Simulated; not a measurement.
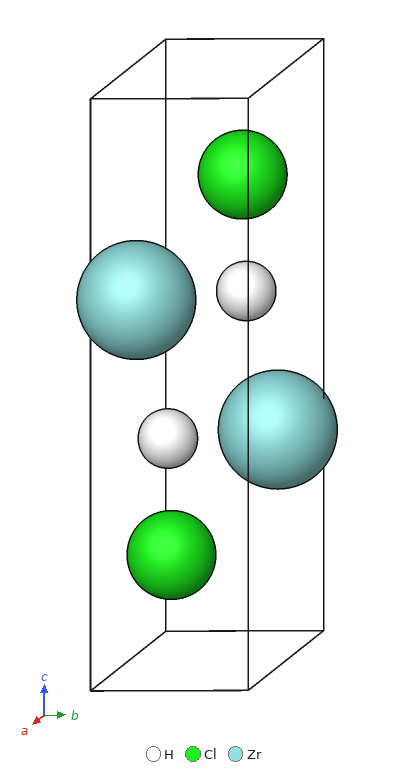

Shown here is a spheres-only view of the crystal, taken slightly off an axis. The parallelepiped is the simulation cell.

```
CELL_PARAMETERS angstrom
1.77168 3.06864 0.00000
-1.77168 3.06864 0.00000
-1.77168 1.02288 8.66775
ATOMIC_POSITIONS crystal
H 0.19800 0.60400 0.59400
H 0.80200 0.39600 0.40600
Cl 0.38930 0.22140 0.16790
Cl 0.61070 0.77860 0.83210
Zr 0.11723 0.76554 0.35169
Zr 0.88277 0.23446 0.64831
```

Electronic-structure method: DFT, PAW plane waves, PBE. Parameters: a cutoff energy of 420 eV, k-grid 9×9×9, Fermi-Dirac smearing of 0.1 eV, no spin polarisation.

Q: How charged are the atoms, by the Bader scheme?

A: Zr +1.50 e; H -0.77 e; Cl -0.73 e.

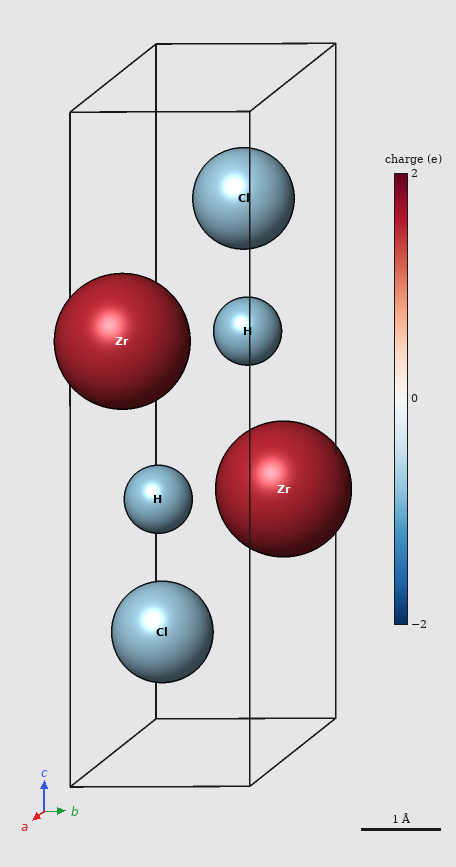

The atoms coloured by those charges.

The picture shows a generated cell, made by putting these elements into a known structure type (the compound may or may not exist in this form); the geometry isn't optimised. The program was used for an electronic-structure calculation on it.

Cost: the run behind this (6 atoms in its input) needed 70 s on one thread (processor not recorded). The program was a development build.
